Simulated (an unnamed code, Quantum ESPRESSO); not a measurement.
# Charging Nb(100), 5 layers, part 2 of 6

Wanted: the capacitance of Nb(100), 5 layers by the effective screening medium.

Quantum ESPRESSO 7.5; plane-wave DFT, PBEsol, GBRV ultrasoft pseudopotentials; geometry by the unnamed code with PAW datasets.

So far. Step 2 (Relaxation with the unnamed code): The relaxation lowers the energy by 27 meV an atom. Held were the atoms numbered 1, 2 and 3; the forces quoted are those on the free ones.

### 3. Self-consistent run: charge -0.0327 e

ESM with bc3 puts vacuum below and a metal electrode at the cell's upper end, z = c/2, which holds the counter charge and sets the zero of potential. tot_charge counts missing electrons, so a negative value adds electrons. The energies and forces that the log prints for charged cells are not used here.

Level of this step: plane-wave DFT, PBEsol, GBRV ultrasoft pseudopotentials (Quantum ESPRESSO 7.5).

Contents of q0.in:

```
&control
  prefix = 'q0'
  outdir = './out'
  pseudo_dir = './pseudo'
  calculation = 'scf'
  tprnfor = .true.
/
&system
  ibrav = 0
  nat = 5
  ntyp = 1
  ecutwfc = 40
  ecutrho = 200
  occupations = 'smearing'
  smearing = 'mv'
  degauss = 0.02
  assume_isolated = 'esm'
  esm_bc = 'bc3'
  tot_charge = -0.0327
/
&electrons
  conv_thr = 1e-08
  mixing_beta = 0.4
  electron_maxstep = 120
  mixing_mode = 'local-TF'
/
ATOMIC_SPECIES
  Nb  92.9064  nb_pbesol_v1.uspp.F.UPF
CELL_PARAMETERS angstrom
  3.30000000000000 0.00000000000000 0.00000000000000
  0.00000000000000 3.30000000000000 0.00000000000000
  0.00000000000000 0.00000000000000 21.60000000000000
ATOMIC_POSITIONS crystal
  Nb  0.000000000000 0.000000000000 -0.125795192274
  Nb  0.500000000000 0.500000000000 -0.049406303374
  Nb  0.000000000000 0.000000000000 0.026982585526
  Nb  0.500000000000 0.500000000000 0.105443151406
  Nb  -0.000000000000 0.000000000000 0.172091488570
K_POINTS automatic
  8 8 1 0 0 0
```

The run is started by

```
$ OMP_NUM_THREADS=1 mpirun -n 4 pw.x -nk 4 -in q0.in > q0.out
```

The log of the run:

```text
Program PWSCF v.7.5 starts
[citation notice left out]

     Parallel version (MPI & OpenMP), running on       4 processor cores
     Number of MPI processes:                 4
     Threads/MPI process:                     1

     MPI processes distributed on     1 nodes
[...]
Current dimensions of program PWSCF are:
     Max number of different atomic species (ntypx) = 10
     Max number of k-points (npk) =  40000
     Max angular momentum in pseudopotentials (lmaxx) =  4
     Message from routine setup:
     using ibrav=0 with symmetry is DISCOURAGED, use correct ibrav instead

     K-points division:     npool     =       4
     Subspace diagonalization in iterative solution of the eigenvalue problem:
     a serial algorithm will be used

     G-vector sticks info
     --------------------
     sticks:   dense  smooth     PW     G-vecs:    dense   smooth      PW
     Sum         621     497    145                75683    54293    9251

     Using Slab Decomposition

     bravais-lattice index     =            0
     lattice parameter (alat)  =       6.2361  a.u.
     unit-cell volume          =    1587.3702 (a.u.)^3
     number of atoms/cell      =            5
     number of atomic types    =            1
     number of electrons       =        65.03
     number of Kohn-Sham states=           39
     kinetic-energy cutoff     =      40.0000  Ry
     charge density cutoff     =     200.0000  Ry
     scf convergence threshold =      1.0E-08
     mixing beta               =       0.4000
     number of iterations used =            8  local-TF  mixing
     Exchange-correlation= SLA  PW   PSX  PSC
                           (   1   4  10   8   0   0   0)

     Effective Screening Medium Method
     =================================
     Boundary Conditions: Vacuum-Slab-Metal
     total charge in unit cell        =  -0.0327
     grid points for fit at edges     =        4

     celldm(1)=   6.236096  celldm(2)=   0.000000  celldm(3)=   0.000000
     celldm(4)=   0.000000  celldm(5)=   0.000000  celldm(6)=   0.000000

     crystal axes: (cart. coord. in units of alat)
               a(1) = (   1.000000   0.000000   0.000000 )
               a(2) = (   0.000000   1.000000   0.000000 )
               a(3) = (   0.000000   0.000000   6.545455 )

     reciprocal axes: (cart. coord. in units 2 pi/alat)
               b(1) = (  1.000000  0.000000  0.000000 )
               b(2) = (  0.000000  1.000000  0.000000 )
               b(3) = (  0.000000  0.000000  0.152778 )

     PseudoPot. # 1 for Nb read from file:
     ./pseudo/nb_pbesol_v1.uspp.F.UPF
     Pseudo is Ultrasoft + core correction, Zval = 13.0
     Generated by new atomic code, or converted to UPF format
     Using radial grid of  887 points,  6 beta functions with:
                l(1) =   0
                l(2) =   0
                l(3) =   1
                l(4) =   1
                l(5) =   2
                l(6) =   2
     Q(r) pseudized with  6 coefficients,  rinner =    1.000   1.000   1.000
                                                       1.000   1.000

     atomic species   valence    mass     pseudopotential
     Nb               13.00    92.90640     Nb( 1.00)

      8 Sym. Ops. (no inversion) found

   Cartesian axes

     site n.     atom                  positions (alat units)
         1        Nb     tau(   1) = (   0.0000000   0.0000000  -0.8233867  )
         2        Nb     tau(   2) = (   0.5000000   0.5000000  -0.3233867  )
         3        Nb     tau(   3) = (   0.0000000   0.0000000   0.1766133  )
         4        Nb     tau(   4) = (   0.5000000   0.5000000   0.6901734  )
         5        Nb     tau(   5) = (   0.0000000   0.0000000   1.1264170  )

     number of k points=    15  Marzari-Vanderbilt smearing, width (Ry)=  0.0200
                       cart. coord. in units 2pi/alat
        k(    1) = (   0.0000000   0.0000000   0.0000000), wk =   0.0312500
        k(    2) = (   0.0000000   0.1250000   0.0000000), wk =   0.1250000
        k(    3) = (   0.0000000   0.2500000   0.0000000), wk =   0.1250000
        k(    4) = (   0.0000000   0.3750000   0.0000000), wk =   0.1250000
        k(    5) = (   0.0000000  -0.5000000   0.0000000), wk =   0.0625000
        k(    6) = (   0.1250000   0.1250000   0.0000000), wk =   0.1250000
        k(    7) = (   0.1250000   0.2500000   0.0000000), wk =   0.2500000
        k(    8) = (   0.1250000   0.3750000   0.0000000), wk =   0.2500000
        k(    9) = (   0.1250000  -0.5000000   0.0000000), wk =   0.1250000
        k(   10) = (   0.2500000   0.2500000   0.0000000), wk =   0.1250000
[...]
k(   15) = (  -0.5000000  -0.5000000   0.0000000), wk =   0.0312500

     Dense  grid:    75683 G-vectors     FFT dimensions: (  30,  30, 192)

     Smooth grid:    54293 G-vectors     FFT dimensions: (  25,  25, 180)

     Check: negative core charge=   -0.000001

     Initial potential from superposition of free atoms

     starting charge      64.9876, renormalised to      65.0327

     negative rho (up, down):  3.858E-03 0.000E+00
     Starting wfcs are   65 randomized atomic wfcs

     Self-consistent Calculation

     iteration #  1     ecut=    40.00 Ry     beta= 0.40
     Davidson diagonalization with overlap
     ethr =  1.00E-02,  avg # of iterations =  1.3

     negative rho (up, down):  1.993E-03 0.000E+00

     total energy              =    -589.35950045 Ry
     estimated scf accuracy    <       7.55962815 Ry

     iteration #  2     ecut=    40.00 Ry     beta= 0.40
[...]
negative rho (up, down):  4.978E-04 0.000E+00

[...]
total energy              =    -589.07194122 Ry
     estimated scf accuracy    <       3.17275179 Ry

     iteration #  3     ecut=    40.00 Ry     beta= 0.40
[...]
negative rho (up, down):  3.617E-04 0.000E+00

[...]
total energy              =    -589.20775496 Ry
     estimated scf accuracy    <       0.17967714 Ry

     iteration #  4     ecut=    40.00 Ry     beta= 0.40
[...]
c_bands:  3 eigenvalues not converged
[...]
negative rho (up, down):  3.928E-04 0.000E+00

[...]
total energy              =    -589.42835506 Ry
[...]
negative rho (up, down):  7.166E-05 0.000E+00

[...]
total energy              =    -589.37720426 Ry
     estimated scf accuracy    <       0.68044532 Ry

     iteration # 10     ecut=    40.00 Ry     beta= 0.40
[...]
negative rho (up, down):  6.877E-05 0.000E+00

[...]
total energy              =    -589.40011792 Ry
     estimated scf accuracy    <       0.17407345 Ry

     iteration # 11     ecut=    40.00 Ry     beta= 0.40
[...]
negative rho (up, down):  5.736E-05 0.000E+00

[...]
total energy              =    -589.37973905 Ry
     estimated scf accuracy    <       0.92113387 Ry

     iteration # 12     ecut=    40.00 Ry     beta= 0.40
[...]
negative rho (up, down):  8.636E-05 0.000E+00

[...]
total energy              =    -589.33411467 Ry
     estimated scf accuracy    <       0.46067494 Ry

[... 24 further iterations ...]
     iteration # 37     ecut=    40.00 Ry     beta= 0.40
[...]
negative rho (up, down):  3.301E-03 0.000E+00

[...]
total energy              =    -589.36304732 Ry
     estimated scf accuracy    <       0.00004427 Ry

     iteration # 38     ecut=    40.00 Ry     beta= 0.40
[...]
negative rho (up, down):  3.289E-03 0.000E+00

[...]
total energy              =    -589.36309438 Ry
     estimated scf accuracy    <       0.00000810 Ry

     iteration # 39     ecut=    40.00 Ry     beta= 0.40
[...]
c_bands:  1 eigenvalues not converged
[...]
negative rho (up, down):  3.297E-03 0.000E+00

[...]
total energy              =    -589.36310423 Ry
     estimated scf accuracy    <       0.00000787 Ry

     iteration # 40     ecut=    40.00 Ry     beta= 0.40
[...]
negative rho (up, down):  3.295E-03 0.000E+00

[...]
total energy              =    -589.36309727 Ry
     estimated scf accuracy    <       0.00000018 Ry

     iteration # 41     ecut=    40.00 Ry     beta= 0.40
[...]
negative rho (up, down):  3.313E-03 0.000E+00

[...]
total energy              =    -589.36308422 Ry
     estimated scf accuracy    <       0.00000006 Ry

     iteration # 42     ecut=    40.00 Ry     beta= 0.40
[...]
c_bands:  1 eigenvalues not converged
[...]
negative rho (up, down):  3.315E-03 0.000E+00

[...]
total energy              =    -589.36308174 Ry
     estimated scf accuracy    <       0.00000101 Ry

     iteration # 43     ecut=    40.00 Ry     beta= 0.40
[...]
negative rho (up, down):  3.316E-03 0.000E+00

[...]
total energy              =    -589.36307344 Ry
     estimated scf accuracy    <       0.00000025 Ry

     iteration # 44     ecut=    40.00 Ry     beta= 0.40
[...]
c_bands:  1 eigenvalues not converged
[...]
negative rho (up, down):  3.320E-03 0.000E+00

[...]
total energy              =    -589.36306933 Ry
     estimated scf accuracy    <       0.00000017 Ry

     iteration # 45     ecut=    40.00 Ry     beta= 0.40
[...]
negative rho (up, down):  3.322E-03 0.000E+00

[...]
total energy              =    -589.36306880 Ry
     estimated scf accuracy    <       0.00000010 Ry

     iteration # 46     ecut=    40.00 Ry     beta= 0.40
[...]
negative rho (up, down):  3.323E-03 0.000E+00

[...]
End of self-consistent calculation

          k = 0.0000 0.0000 0.0000 (  6747 PWs)   bands (ev):

   -56.1512 -55.9647 -55.5444 -55.3382 -55.1833 -32.3295 -32.1878 -32.1536
   -32.1536 -32.0714 -32.0714 -31.8517 -31.6390 -31.6390 -31.5029 -31.2313
   -31.2313 -31.1165 -30.9868 -30.9868  -6.7494  -5.4949  -4.9155  -4.6270
    -4.1464  -4.1275  -3.7602  -2.5125  -1.2181  -1.0929  -1.0068  -1.0068
    -0.9486  -0.8003  -0.8003  -0.3807  -0.3116  -0.3115  -0.2822

          k = 0.0000 0.1250 0.0000 (  6769 PWs)   bands (ev):

   -56.1464 -55.9563 -55.5336 -55.3412 -55.1910 -32.3402 -32.2306 -32.2031
   -32.1389 -32.1219 -32.0459 -31.8054 -31.7437 -31.6250 -31.4073 -31.2964
   -31.2440 -31.0716 -31.0159 -31.0138  -6.4491  -5.2724  -4.7041  -4.4189
    -4.0906  -4.0464  -3.5638  -2.4698  -1.5405  -1.5292  -1.3486  -1.2103
    -1.0470  -0.8420  -0.6985  -0.5794  -0.3300   0.3653   0.4737

          k = 0.0000 0.2500 0.0000 (  6815 PWs)   bands (ev):

   -56.1347 -55.9357 -55.5031 -55.3515 -55.2110 -32.3800 -32.3411 -32.2912
   -32.2157 -32.1036 -31.9788 -31.8448 -31.7780 -31.5817 -31.3541 -31.3279
   -31.2789 -31.0970 -31.0774 -31.0137  -5.6578  -4.8269  -4.3200  -4.2164
    -4.0701  -3.7508  -2.7374  -2.1940  -1.9841  -1.9659  -1.8221  -1.3859
    -1.3506  -1.0373  -0.8645  -0.0096   0.2417   0.2613   0.5568

          k = 0.0000 0.3750 0.0000 (  6808 PWs)   bands (ev):

   -56.1229 -55.9147 -55.4595 -55.3728 -55.2335 -32.4519 -32.4230 -32.3570
   -32.3150 -32.0684 -31.9153 -31.9020 -31.7860 -31.5060 -31.3666 -31.3274
   -31.3104 -31.2063 -31.0649 -31.0173  -4.8652  -4.7596  -4.3273  -3.9862
    -3.7528  -3.0279  -2.6325  -2.4749  -1.9816  -1.7651  -1.7082  -1.6379
    -1.4776  -0.6484  -0.5652  -0.1728   0.3873   0.5168   0.7113

          k = 0.0000-0.5000 0.0000 (  6796 PWs)   bands (ev):

   -56.1180 -55.9059 -55.4221 -55.4004 -55.2436 -32.4759 -32.4678 -32.3660
   -32.3655 -32.0538 -31.9498 -31.8667 -31.7884 -31.4175 -31.3911 -31.3826
   -31.2886 -31.2687 -31.0565 -31.0232  -4.8507  -4.7539  -4.1460  -3.8392
    -3.4339  -2.7659  -2.6750  -2.5166  -2.2826  -1.7883  -1.6888  -1.6374
    -1.3425  -0.6590  -0.4021  -0.1106   0.5847   0.8870   0.9303

          k = 0.1250 0.1250 0.0000 (  6799 PWs)   bands (ev):

   -56.1418 -55.9486 -55.5232 -55.3438 -55.1973 -32.3443 -32.2430 -32.1980
   -32.1866 -32.1250 -32.0950 -31.7854 -31.7286 -31.6825 -31.3694 -31.3096
   -31.2517 -31.0989 -31.0438 -30.9937  -6.1618  -5.0272  -4.4397  -4.2635
    -3.9309  -3.7874  -3.5503  -2.5796  -2.0104  -1.6354  -1.6025  -1.2713
    -1.0341  -0.9290  -0.7511  -0.6960  -0.3583   0.3216   0.4606

[...]
the Fermi energy is    -1.2081 ev

!    total energy              =    -589.36306798 Ry
     estimated scf accuracy    <          2.0E-09 Ry
     smearing contrib. (-TS)   =       0.00134489 Ry
     internal energy E=F+TS    =    -589.36441287 Ry

     The total energy is F=E-TS. E is the sum of the following terms:
     one-electron contribution =  -46004.54349329 Ry
     hartree contribution      =   22990.52761884 Ry
     xc contribution           =     -91.17435249 Ry
     ewald contribution        =   22515.82581408 Ry

     convergence has been achieved in  46 iterations

     negative rho (up, down):  3.323E-03 0.000E+00

     Forces acting on atoms (cartesian axes, Ry/au):

     atom    1 type  1   force =     0.00000000    0.00000000    0.06625575
     atom    2 type  1   force =     0.00000000    0.00000000   -0.04991345
     atom    3 type  1   force =     0.00000000    0.00000000    0.00057016
     atom    4 type  1   force =     0.00000000    0.00000000    0.00156649
     atom    5 type  1   force =     0.00000000    0.00000000   -0.01861701

     Total force =     0.085033     Total SCF correction =     0.000151

[...]
=------------------------------------------------------------------------------=
   JOB DONE.
=------------------------------------------------------------------------------=
[...]
```

This step gave:

| Property | Result |
| --- | --- |
| Fermi energy | -1.208 eV |
| vacuum line at the lower end of the cell, over the Fermi level | 3.833 eV |
| slope of the potential above | -0.5442 eV/Å |
| vacuum line at the upper end of the cell, over the Fermi level | 1.207 eV |

The potential energy, planar mean oscillates, so the rows of the table below give means over windows of 1.69 Å about each position, cut where the curve ends. Its maxima inside the range that stand out by 2 % of the span (Å: eV): -1.9: -6.41, -0.2: -6.51, 1.5: -5.82, 3.0: -10.4, 6.2: 3.35. Its minima: -2.7: -21.5, -1.0: -21.0, 0.6: -21.3, 2.2: -21.2, 3.7: -21.7.

Electrostatic potential energy of an electron; zero at the Fermi level. The potential energy, planar mean by z; means over each step:

| z (Å) | potential energy, planar mean (eV) |
| --- | --- |
| -9.96 | 3.83 |
| -8.27 | 3.83 |
| -6.58 | 3.81 |
| -4.89 | 3.20 |
| -3.20 | -10.5 |
| -1.51 | -13.7 |
| 0.18 | -13.8 |
| 1.87 | -13.5 |
| 3.56 | -14.8 |
| 5.25 | 1.50 |
| 6.94 | 3.16 |
| 8.63 | 2.37 |
| 10.32 | 1.60 |

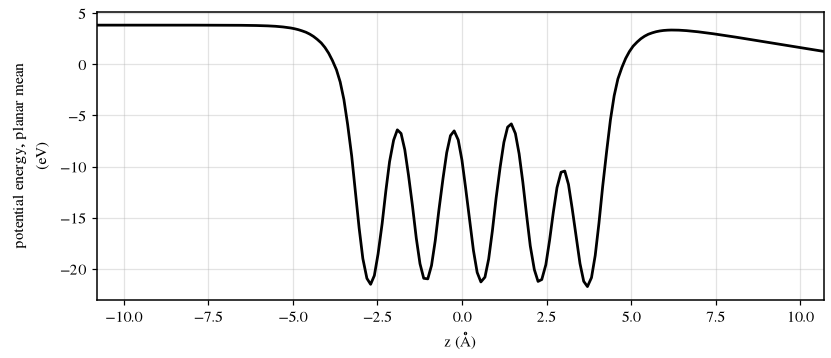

Potential energy, planar mean, plotted against z.

The run needed 46 iterations to bring the estimated error under 1e-08 Ry.

Inside the slab this potential holds the local part of the pseudopotentials, which can be repulsive at the nuclei; only its value in the vacuum has a meaning of its own.

Gauss's law asks for a slope of 180.95 q/A = -0.543 eV/Å in the gap; the run gives -0.544.

[end of part 2 of 6]

[Logs are printed without paths, hosts, clocks, repeated set-up lines and the standing remarks that a program may print on its own settings, such as how far it seeks lower states.]

[Hosts, paths, dates, database ids (printed as entryN), source tags and the programs' standing remarks are cut or masked in the printed files.]

[Maps of the electrostatic potential energy from the unnamed code leave out the sawtooth potential of an applied field or a dipole correction, so their vacuum need not be flat; planar profiles and work functions include it.]
